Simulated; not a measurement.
System: InSe (slab), 4 atoms in the cell, GaSe-type monolayer type.

```yaml
crystal:
  lattice:
    - [4.03722, 0.00000, 0.00000]
    - [-2.01861, 3.49633, 0.00000]
    - [0.00000, 0.00000, 33.76518]
  atoms:
    - { symbol: In, position: [0.33333, 0.66667, 0.36719] }
    - { symbol: In, position: [0.33333, 0.66667, 0.28437] }
    - { symbol: Se, position: [0.66667, 0.33333, 0.40457] }
    - { symbol: Se, position: [0.66667, 0.33333, 0.24699] }
```

Computed with an electronic-structure code: DFT, LDA, plane waves, PAW, no spin polarisation, 12×12×1 k mesh.

Predict the main features of the density of states.

There is a gap; over the k points computed it is 1.35 eV (indirect; the smallest direct gap is 1.44 eV). The upper group of valence states starts about 5.7 eV under the valence-band top, with a gap beneath it; it holds about 14 electrons a cell. Within the window shown, the tallest peak of the filled states lies 1.7 eV under the valence-band top, at about 6 states per eV and cell.

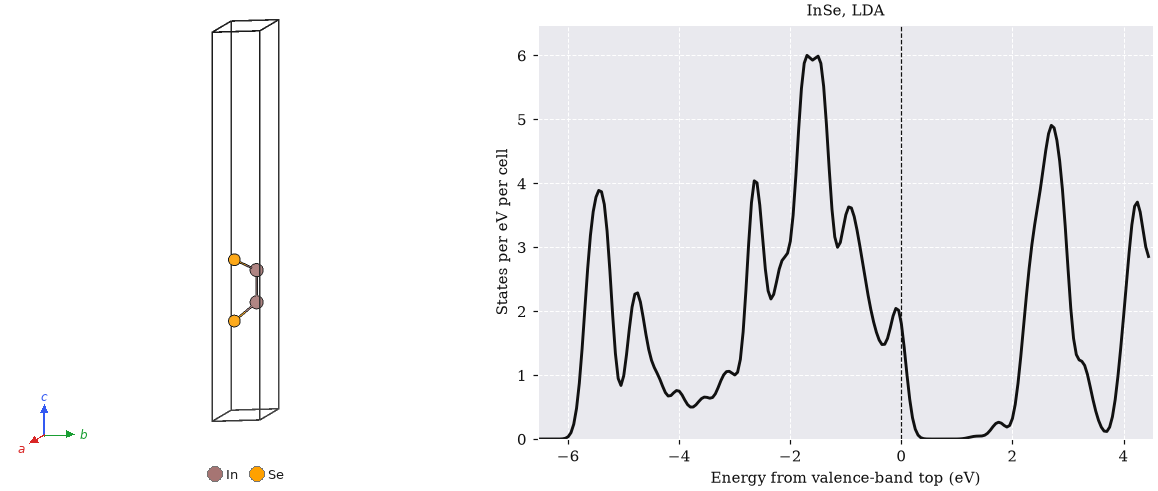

Density of states, beside the structure. Energies are counted from the top of the valence band. The curve is built from the levels of the k mesh with Gaussians 0.3 eV wide, which also blur the band edges.

Cost: the LDA single point behind this (4 atoms in its input) took 11 s on 2 threads of AMD EPYC 7R13 (Zen 3). The command was `dft run input.yaml --threads 2 --pin off --max-ram 20275MiB --backend cpu --events-out ev --progress --plain --runs-dir out`. The host was shared with other jobs. The program was a development build.
